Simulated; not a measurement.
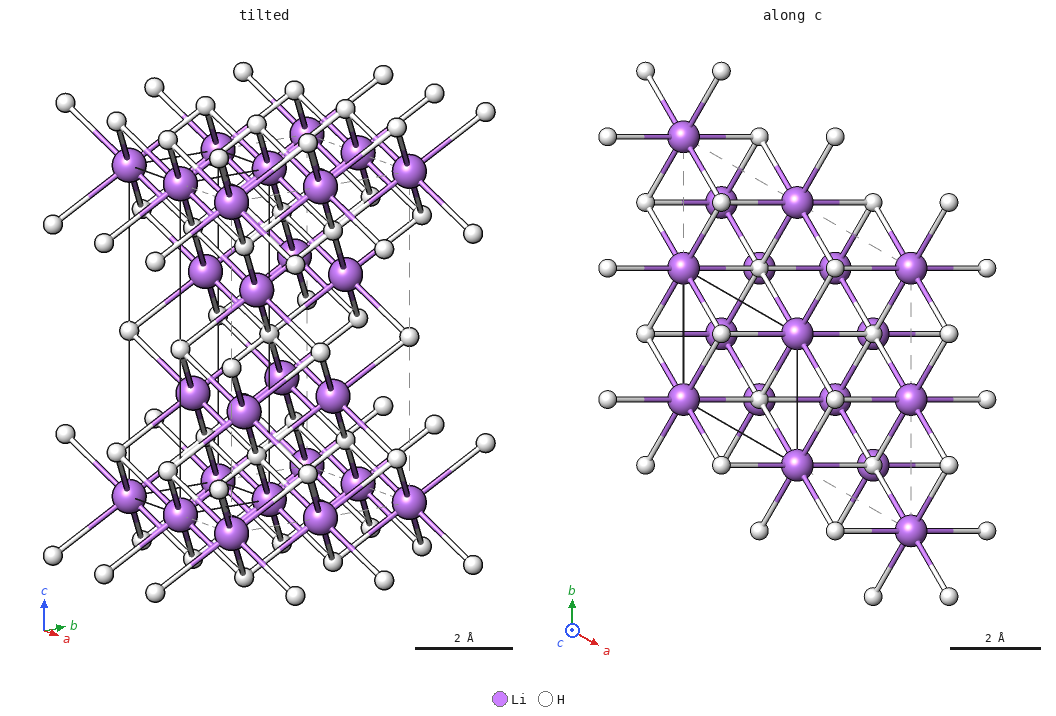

An orthographic ball-and-stick view of the structure, slightly off an axis and along the c axis. The solid box is one conventional unit cell, and 2×2×1 cells are shown. A few atoms beyond the faces are included.

LiH, space group R-3m (No. 166), a = 2.94 Å, b = 2.94 Å, c = 6.93 Å, α = 90.00°, β = 90.00°, γ = 120.00°.

The calculation used DFT, PBE, plane waves, PAW, with plane-wave cutoff 420 eV, k-points about 0.26 Å⁻¹ apart, Fermi-Dirac smearing of 0.02 eV, no spin polarisation.

Q: Is it conducting or gapped at this level?

A: An insulator at this level, with a gap of 3.03 eV, direct.

Q: What pressure does the calculation give for this cell?

A: The computed pressure is -2.2 GPa (stretched: it would shrink).

The model was built from a structure type filled with these elements by a generator (whether the compound takes this form wasn't checked). The cell was then strained or its atoms displaced on purpose. A calculation with the program used it as input.

Timing: the PBE single point behind this (2 atoms in its input) took 0.53 s (wall time) on 4 threads (processor not recorded). The program was a development build.
